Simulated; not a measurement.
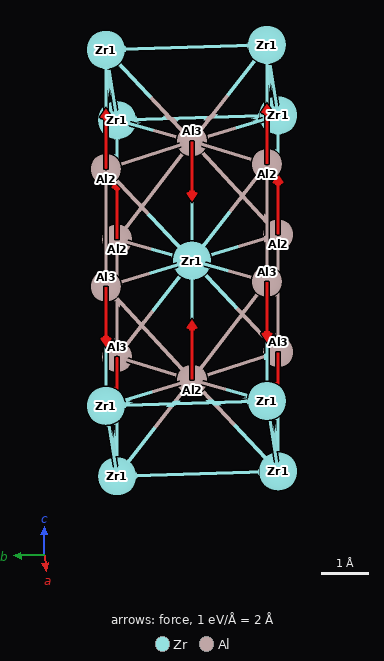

Starting geometry of crystalline ZrAl2 (built on the MoSi2 (C11b)_139 type) (coarse preliminary run) with the computed forces as red arrows. A ball-and-stick model of the conventional cell (2 times the calculation's cell), seen from a free direction. Lengths and directions refer to the drawn axes.

Case: MoSi2 (C11b) type (I4/mmm, No. 139).

All numbers below come from DFT PBE, scalar-relativistic, plane waves, PAW. Settings: plane-wave cutoff 420 eV; k-point mesh 8 × 8 × 8; occupations gaussian; smearing width 0.1 eV; no spin polarisation; cell and atoms relaxed; force threshold 0.04 eV/Å; at most 70 steps.

Q: Is this structure relaxed? If not, where do the atoms go?

A: It isn't relaxed: the largest force vector, on Al atoms, is 0.75 eV/Å. The atoms end up moving mostly along the starting forces (cosine between the two patterns 1.00). The energy falls by 365 meV per atom in 10 accepted moves (12 points after the start). The largest force component goes from 0.75 to 0.0066 eV/Å. Pressure: 11.87 GPa at the start and −0.12 GPa at the end. At 2 points the geometry stayed and the basis and grid were re-selected for the new cell (energy shift of 10.3 meV per atom at most each time). The largest moves relative to the cell, 0.12 Å, are those of Al2 and Al3. Al2 goes along +c. Zr stays in place. The volume changes by +6.3 %, with a = b 3.482 → 3.158 Å (−9.3 %), c 8.541 → 11.029 Å (+29.1 %). Some distances before and after: Al2–Al3 2.819 → 3.871 Å, Zr1–Al2 2.861 → 3.579 Å, Zr1–Zr1 3.482 → 3.158 Å, Zr1–Al2 (another image) 2.837 → 2.955 Å. The space group stays I4/mmm (No. 139).

Run time: the PBE cell relaxation behind this (3 atoms in its input) needed 42 s (wall time) on one thread (processor not recorded). The command was `dft run input.yaml --threads 1 --pin off --max-ram 2560MiB --backend cpu --events-out ev --progress --plain --runs-dir out`. The program was a development build.
